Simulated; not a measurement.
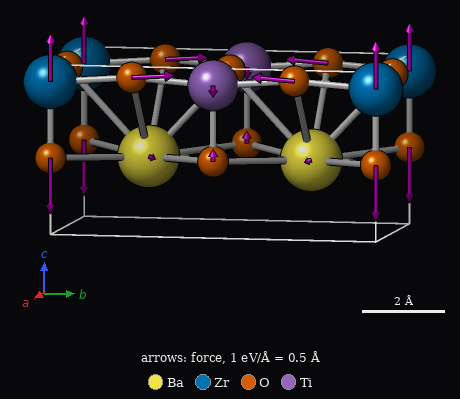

Starting geometry of a crystal of Ba$_{2}$ZrTiO$_{6}$ (built on the tetragonal perovskite B host type) with the computed forces as purple arrows. The picture is a ball-and-stick view of the cell of the calculation, seen slightly off an axis.

These are results of DFT, PBE, plane waves, PAW, not measurements. Settings: plane-wave cutoff 420 eV; k-point mesh 6 × 4 × 6; occupations fermi dirac; smearing width 0.02 eV; no spin polarisation; cell and atoms relaxed; force threshold 0.005 eV/Å.

### What follows when this structure is relaxed?

It isn't relaxed: the largest force vector, on an O atom, is 2.80 eV/Å. The atoms end up moving mostly along the starting forces (cosine between the two patterns 0.90). The largest move relative to the cell is that of the Zr atom, 0.10 Å along +c. Largest moves by element: Zr 0.10 Å, O 0.10 Å, Ba 0.08 Å, Ti 0.05 Å. Cell: a 4.072 → 4.137 Å (+1.6 %), b 8.144 → 8.174 Å (+0.4 %), c 4.187 → 4.218 Å (+0.7 %). Volume +2.7 %. Among the contacts that change: O–Zr 1.879 → 2.081 Å, O–Zr 2.307 → 2.137 Å, Ba–Zr 3.517 → 3.662 Å, O–Ti 2.307 → 2.407 Å. Bond angles that change, for instance: O–Zr–O 171.6° → 177.9°, Zr–O–Zr 171.6° → 177.9°, O–Ti–O 171.6° → 167.0°. The space group stays Pmm2 (No. 25). After 9 accepted moves (12 points after the start) the energy has fallen by 49.8 meV per atom. Largest force component: 2.8 eV/Å at the start, 0.0013 eV/Å at the end. Pressure: 5.39 GPa at the start and 0.01 GPa at the end. The line search rejected the trial step at point 6 of the run, counted from 0. The SCF was repeated twice at an unchanged geometry on a basis and grid sized afresh for the cell, which shifted the energy by 1.4 meV per atom at most. The run took 2.7 min on 2 threads of AMD EPYC 7R13 Processor (Zen 3), on a shared host, peak memory 0.75 GiB.
